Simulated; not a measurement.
# Geometry relaxation, with input and output: ZrSe2

The run: geometry relaxation of ZrSe2 (P-3m1, 3 atoms in the cell). Method and program: DFT PBE, scalar-relativistic, plane waves, PAW, no spin polarisation.

Figures and captions count atoms from 1; the log counts them from 0 in places.

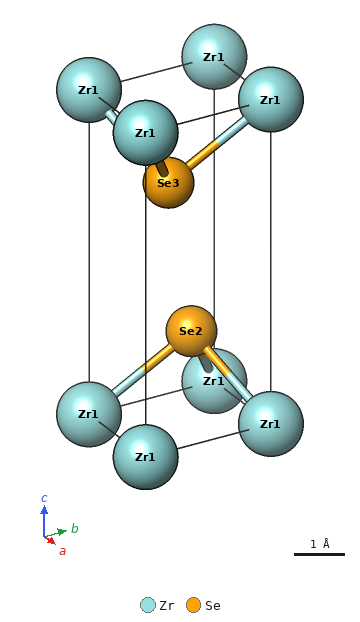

Fig. 1: The input geometry (ball-and-stick view of the cell of the calculation, seen slightly off an axis; atoms are numbered from 1 in the order of the input). An atom can appear more than once, as a periodic image.

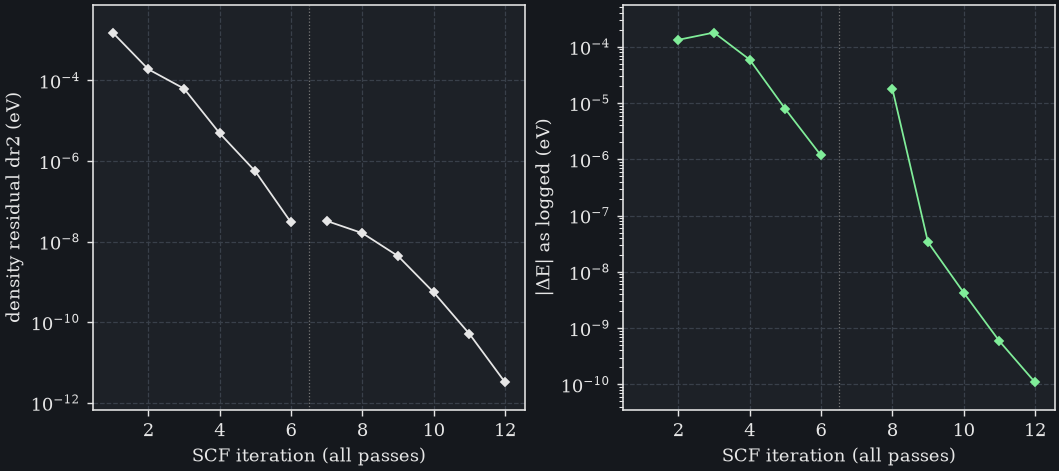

Fig. 2: Convergence of the self-consistent field: density residual dr2 and size of the energy change against the SCF iteration. The dotted lines part the SCF passes of the relaxation: geometry steps, rejected trials and re-solves on a re-selected basis. The passes take 6 and 6 iterations.

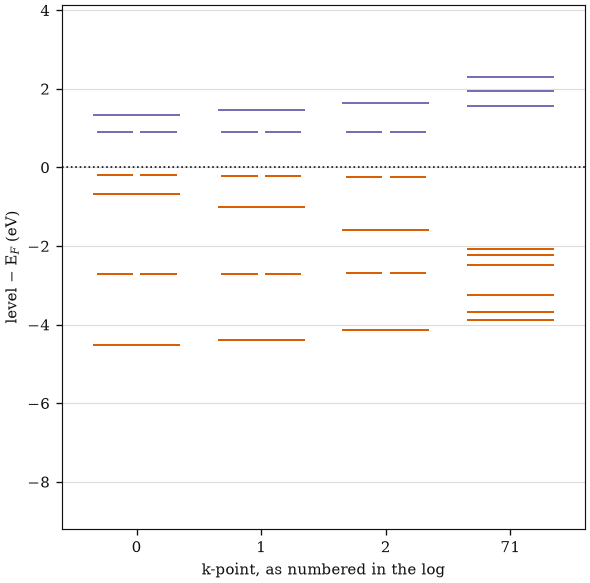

Fig. 3: Kohn–Sham levels near the Fermi level (dotted) at the few k-points that the log prints; levels within 0.02 eV of each other stand side by side. Among these points the highest filled and lowest empty levels are 1.11 eV apart; the gap on the full mesh, 0.41 eV, has an edge at a point that isn't printed.

The input that produced these results follows, with the program's output.

**Input**
```yaml
crystal:
  lattice:
    - [3.7988724335, 0.0, 0.0]
    - [-1.8994362167, 3.2899200331, 0.0]
    - [0.0, 0.0, 6.8214496664]
  atoms:
    - { symbol: Zr, position: [0.0, 0.0, 0.0] }
    - { symbol: Se, position: [0.3333333333, 0.6666666667, 0.2320287056] }
    - { symbol: Se, position: [0.6666666667, 0.3333333333, 0.7679712944] }
basis:
  ecutwfc: 420
  ecutrho_ratio: 4
kpoints:
  mp_grid: { grid: [10, 10, 6] }
hamiltonian:
  xc: pbe
scf:
  occupations: { method: gaussian, width: 0.05 }
output:
  forces: true
  stress: true
  eigenvalues: true
relax:
  f_tol: 0.01
  max_steps: 30
  cell: { stress_tol: 0.04 }
```

Run as:
```bash
dft run input.yaml --threads 2 --pin off --max-ram 2662MiB --backend cpu --events-out ev --progress --plain --runs-dir out
```

**What the program printed**
```
Engine: dft, aarch64-unknown-linux-gnu
Pseudopotentials: kind: paw
Pseudopotential: Zr, paw, valence charge 12, recommended cutoff 420 eV (normal), Zr.paw
Pseudopotential: Se, paw, valence charge 16, recommended cutoff 420 eV (normal), Se.paw
Functional definition: PBE
  parameter kappa = 0.804
  parameter beta = 0.06672455060314922
  exchange = pbe_x(kappa = kappa, mu = beta*pi^2/3)
  correlation = pbe_c(beta = beta)
Crystal: 3 atoms, lattice volume = 85.254 Å³
Basis set: ecut = 420 eV, 1643 PW (Γ), exchange–correlation on 54×54×96 points (8 copies of the dense FFT grid, shifted against one another)
Bands: 27, of which v1, the nominal top of the filled ones, is band 22 counted from 1 (21 counted from 0)
Symmetry: 12 space group operations
Space group: P-3m1 (ITA 164), of the structure as read, at distance tolerance 4.4e-5 Å
k-points: 72 of 600
Non-local potential: Zr, projectors of the file, l = 0: 3, l = 1: 2, l = 2: 2, l = 3: 2
Non-local potential: Se, projectors of the file, l = 0: 2, l = 1: 2, l = 2: 3, l = 3: 1
PAW form: soft (Blöchl's): semilocal exchange-correlation on the pseudo side does not see the compensation charge
PAW one-centre angular grid: Zr, 590 points (default); XC on 64 Gauss nodes
PAW one-centre angular grid: Se, 590 points (default); XC on 64 Gauss nodes
Initial density: superposition of atomic densities (neutral atoms: chi_scale 0, normalization atom), corrected by the library's trained network
Initial wavefunctions: pseudopotential atomic-orbital guess
Functional: x = pbe(κ = 0.804, μ = 0.2195149727645171), c = pbe(β = 0.06672455060314922)
SCF iter   1: F=—  HF=-15126.073756 eV  |F-HF|=—  |Δ(HF+E_count)|=         —  Δρ=1.20e-3  dr2=1.54e-3  ethr=1.77e-3  ⟨swp⟩=5.9  Hψ=8117  notcnv=0
preconditioner: auto → Resta (q_TF=auto, 2.444 Å⁻¹)  ε∞=5.3  [insulator: Δε(μ)=0.416 eV  Ē_g=7.767 eV  σ=0.050 eV  W_gap=1.00  n_scr=22 (ndim 8)  ℏωp=16.1 eV  f_vac=0.161  D(μ)=0.00/eV (n_scr^D=0)  ε∞_Penn≈5.3]
SCF iter   2: F=—  HF=-15126.073623 eV  |F-HF|=—  |Δ(HF+E_count)|=   1.33e-4  Δρ=6.59e-4  dr2=1.89e-4  ethr=3.51e-6  ⟨swp⟩=2.3  Hψ=4090  notcnv=0
SCF iter   3: F=—  HF=-15126.073802 eV  |F-HF|=—  |Δ(HF+E_count)|=   1.79e-4  Δρ=2.96e-4  dr2=6.26e-5  ethr=4.31e-7  ⟨swp⟩=3.0  Hψ=3456  notcnv=0  defer=1
SCF iter   4: F=—  HF=-15126.073861 eV  |F-HF|=—  |Δ(HF+E_count)|=   5.92e-5  Δρ=6.24e-5  dr2=4.87e-6  ethr=1.42e-7  ⟨swp⟩=2.0  Hψ=2386  notcnv=0
SCF iter   5: F=—  HF=-15126.073869 eV  |F-HF|=—  |Δ(HF+E_count)|=   7.83e-6  Δρ=2.22e-5  dr2=5.53e-7  ethr=1.11e-8  ⟨swp⟩=2.0  Hψ=2384  notcnv=0
SCF iter   6: F=-15126.073870 eV  HF=-15126.073870 eV  |F-HF|=5.85e-8  |Δ(HF+E_count)|=   1.17e-6  Δρ=5.31e-6  dr2=2.98e-8  ethr=2.27e-10  ⟨swp⟩=8.5  Hψ=8699  notcnv=0
SCF 1 converged in 6 iterations: F = -15126.073870 eV  dr2 = 2.98e-8
  greatest PAW one-centre occupation: 1.000 electrons in one spin orbital (limit 2), on the Se atom at site 2 (counted from 0), in its partial waves of l = 2
relax step   1: F+E_penalty+E_count = -15126.07387045 eV  Δ(F+E_penalty+E_count) = +0.000e0 eV  max|allowed force component| = 1.569e-4 eV/Å  Δτ_max = 0.0000 Å  P = +0.014 GPa  Ω = 85.254 Å³  (6 SCF iters, dr2 threshold 1.00e-7 eV, accepted)
Initial density: handed on by an earlier stage of this run
Initial wavefunctions: pseudopotential atomic-orbital guess (no wavefunctions were taken with the density)
iter 1 solved again at ethr=7.02e-8 eV; its pass at ethr=3.10e-3 eV (dr2=3.09e-5 eV) is discarded
SCF iter   1: F=—  HF=-15126.073889 eV  |F-HF|=—  |Δ(HF+E_count)|=         —  Δρ=5.35e-6  dr2=3.25e-8  ethr=7.02e-8  ⟨swp⟩=3.4  Hψ=13044  notcnv=0
preconditioner: auto → Resta (q_TF=auto, 2.444 Å⁻¹)  ε∞=5.3  [insulator: Δε(μ)=0.405 eV  Ē_g=7.757 eV  σ=0.050 eV  W_gap=1.00  n_scr=22 (ndim 8)  ℏωp=16.1 eV  f_vac=0.161  D(μ)=0.00/eV (n_scr^D=0)  ε∞_Penn≈5.3]
SCF iter   2: F=—  HF=-15126.073870 eV  |F-HF|=—  |Δ(HF+E_count)|=   1.81e-5  Δρ=3.60e-6  dr2=1.62e-8  ethr=7.39e-11  ⟨swp⟩=3.2  Hψ=3401  notcnv=0
SCF iter   3: F=—  HF=-15126.073870 eV  |F-HF|=—  |Δ(HF+E_count)|=   3.36e-8  Δρ=1.59e-6  dr2=4.37e-9  ethr=3.67e-11  ⟨swp⟩=2.0  Hψ=2496  notcnv=0
SCF iter   4: F=—  HF=-15126.073870 eV  |F-HF|=—  |Δ(HF+E_count)|=   4.27e-9  Δρ=6.08e-7  dr2=5.49e-10  ethr=9.94e-12  ⟨swp⟩=2.7  Hψ=3356  notcnv=0
SCF iter   5: F=—  HF=-15126.073870 eV  |F-HF|=—  |Δ(HF+E_count)|=  5.88e-10  Δρ=2.36e-7  dr2=5.13e-11  ethr=1.25e-12  ⟨swp⟩=2.0  Hψ=2493  notcnv=0
SCF iter   6: F=-15126.073870 eV  HF=-15126.073870 eV  |F-HF|=9.09e-12  |Δ(HF+E_count)|=  1.09e-10  Δρ=6.87e-8  dr2=3.22e-12  ethr=1.00e-12  ⟨swp⟩=6.4  Hψ=9104  notcnv=0
SCF 2 converged in 6 iterations: F = -15126.073870 eV  dr2 = 3.22e-12
relax step   2: F+E_penalty+E_count = -15126.07387046 eV  Δ(F+E_penalty+E_count) = -1.184e-8 eV  max|allowed force component| = 1.944e-4 eV/Å  Δτ_max = 0.0000 Å  P = +0.014 GPa  Ω = 85.254 Å³  stress off target by 3.58e-2 GPa  SCF on the basis re-selected at this cell (its energy is not comparable with the rows above)  (6 SCF iters)
basis re-selected at this cell: Δ(F+E_penalty+E_count) = -1.184e-8 eV, ΔP = +0.000 GPa vs the last step (what re-selecting the basis moved, of the pressure what is left beyond the Pulay correction that the steps carried, after the strain that the cell walked since its last selection, with what the two solves' SCF thresholds leave and, on support functions, any second-order correction that the steps lacked; it is no measure of the basis error at this ecutwfc). This SCF's stress stands 3.58e-2 GPa from its target on what of the cell is left free (relax.cell.stress_tol is 4.00e-2 GPa) and its largest allowed force component is 1.94e-4 eV/Å (relax.f_tol is 1.00e-2 eV/Å): within both
SCF converged after 6 iterations
Free energy (F): -15126.073870 eV
Harris-Foulkes:  -15126.073870 eV  (|F-HF|=9.09e-12)
Internal energy: -15126.073870 eV  (E = F + TS)
E sigma→0 (E₀):  -15126.073870 eV
Fermi energy:    7.534053 eV
--- Per-component energies (eV) ---
  E_band       = -954.685289
  E_kinetic    = 569.073422
  E_local      = -6497.094829  (includes V_loc(G=0)·N_el)
  E_nonlocal   = -1114.074632
  E_hartree    = 3057.892790
  E_xc         = -370.694762
  E_vxc        = -387.955832  (∫ρ·V_xc dr)
  E_paw        = -6775.305602  (= ΣΔE_a)
  E_vpaw       = 359.582204  (= ΣTr[D̂ρ^β])
  E_aug_tail   = -0.001165  (compensation charges beyond the density's cutoff)
  E_ewald      = -3995.869093
  E_smearing   = -0.000000  (= −TS)
  E_closure    = 0.000000  (closes the sum)
  Σ components = -15126.073870   (vs F -15126.073870, Δ=0.00e0)
--- Forces (eV/Å), atoms counted from 1 ---
  atom   1  Zr     0.00000000     0.00000000     0.00000000
  atom   2  Se    -0.00000000    -0.00000000    -0.00019438
  atom   3  Se     0.00000000     0.00000000     0.00019438
  max |Σ_I F_I| component: 6.94e-18 eV/Å
--- Stress (GPa, compression-positive) ---
        0.003298       0.000000      -0.000000
        0.000000       0.003298       0.000000
       -0.000000       0.000000       0.035752
  P = ⅓ Tr σ = 0.0141 GPa (0.141 kbar)
--- Band table (eV; the first three rows and the last of 72) ---
  k-point 0: bands = ["-42.1394", "-39.4771", "-39.4771", "-39.4770", "-39.4770", "-39.4707", "-39.4707", "-39.4705", "-39.4705", "-39.4704", "-39.4702", "-20.1721", "-20.0684", "-20.0684", "-5.6416", "-4.6605", "3.0199", "4.8242", "4.8242", "6.8643", "7.3321", "7.3321", "8.4465", "8.4465", "8.8702", "11.7181", "11.7181"]
  k-point 1: bands = ["-42.1394", "-39.4771", "-39.4771", "-39.4770", "-39.4770", "-39.4707", "-39.4707", "-39.4705", "-39.4705", "-39.4704", "-39.4702", "-20.1721", "-20.0684", "-20.0684", "-5.6209", "-4.6914", "3.1343", "4.8277", "4.8277", "6.5366", "7.3186", "7.3186", "8.4445", "8.4445", "9.0027", "11.7531", "11.7531"]
  k-point 2: bands = ["-42.1394", "-39.4771", "-39.4771", "-39.4769", "-39.4769", "-39.4707", "-39.4707", "-39.4705", "-39.4705", "-39.4704", "-39.4702", "-20.1721", "-20.0684", "-20.0684", "-5.5753", "-4.7572", "3.4089", "4.8348", "4.8348", "5.9403", "7.2918", "7.2918", "8.4405", "8.4405", "9.1641", "11.8245", "11.8245"]
  k-point 71: bands = ["-42.1287", "-39.4770", "-39.4769", "-39.4769", "-39.4743", "-39.4705", "-39.4705", "-39.4704", "-39.4703", "-39.4699", "-39.4699", "-20.2048", "-20.1705", "-20.1250", "-4.6064", "-4.5465", "3.6425", "3.8572", "4.2919", "5.0570", "5.3093", "5.4698", "9.1034", "9.4669", "9.8411", "11.6562", "12.2682"]
--- Relaxed structure (1 steps of the walk, 1 accepted, 1 SCFs on fresh bases) ---
  F+E_penalty+E_count = -15126.07387046 eV   max|allowed force component| = 1.944e-4 eV/Å   (the final SCF, on the basis selected at the relaxed cell)
  cell:  # Å, volume = 85.2544 Å³
    - [3.7988724334726274, -2.886758014882707e-11, 0.0]
    - [-1.899436216711314, 3.2899200331381393, 0.0]
    - [0.0, 0.0, 6.8214496664]
  atoms:
    - { symbol: Zr, position: [0.0, 0.0, 0.0] }
    - { symbol: Se, position: [0.33333333333333326, 0.6666666666666665, 0.2320287056] }
    - { symbol: Se, position: [0.6666666666666666, 0.33333333333333326, 0.7679712944] }
```

**Trajectory as extended XYZ (Å, eV, eV/Å), 2 frames, from step=1 to step=2**
```
3
Lattice="3.7989 0.0000 0.0000 -1.8994 3.2899 0.0000 0.0000 0.0000 6.8214" Properties=species:S:1:pos:R:3:forces:R:3 step=1 energy=-15126.07387 pressure_GPa=0.01
Zr    0.0000    0.0000    0.0000    0.0000   0.0000   0.0000
Se    0.0000    2.1933    1.5828    0.0000   0.0000  -0.0002
Se    1.8994    1.0966    5.2387    0.0000   0.0000   0.0002
3
Lattice="3.7989 0.0000 0.0000 -1.8994 3.2899 0.0000 0.0000 0.0000 6.8214" Properties=species:S:1:pos:R:3:forces:R:3 step=2 energy=-15126.07387 pressure_GPa=0.01
Zr    0.0000    0.0000    0.0000    0.0000   0.0000   0.0000
Se    0.0000    2.1933    1.5828    0.0000   0.0000  -0.0002
Se    1.8994    1.0966    5.2387    0.0000   0.0000   0.0002
```

**Summary**

```csv
quantity,value
outcome,converged
space group (tolerance 0.01 Å),P-3m1 (164)
electrons treated,44
free energy,−15126.0739 eV
Fermi energy,7.534 eV
gap on the k-point mesh,0.41 eV
pressure,0.01 GPa
final volume,85.25 Å³
largest force (length of the vector) at the end,under 0.001 eV/Å
final cell,"a = 3.799 Å, b = 3.799 Å, c = 6.821 Å, α = 90.00°, β = 90.00°, γ = 120.00°"
hardware,"2 threads of Arm Neoverse V1, 24 GiB of memory available, shared host"
wall time,11 s (CPU time 21 s)
peak memory,0.45 GiB
```
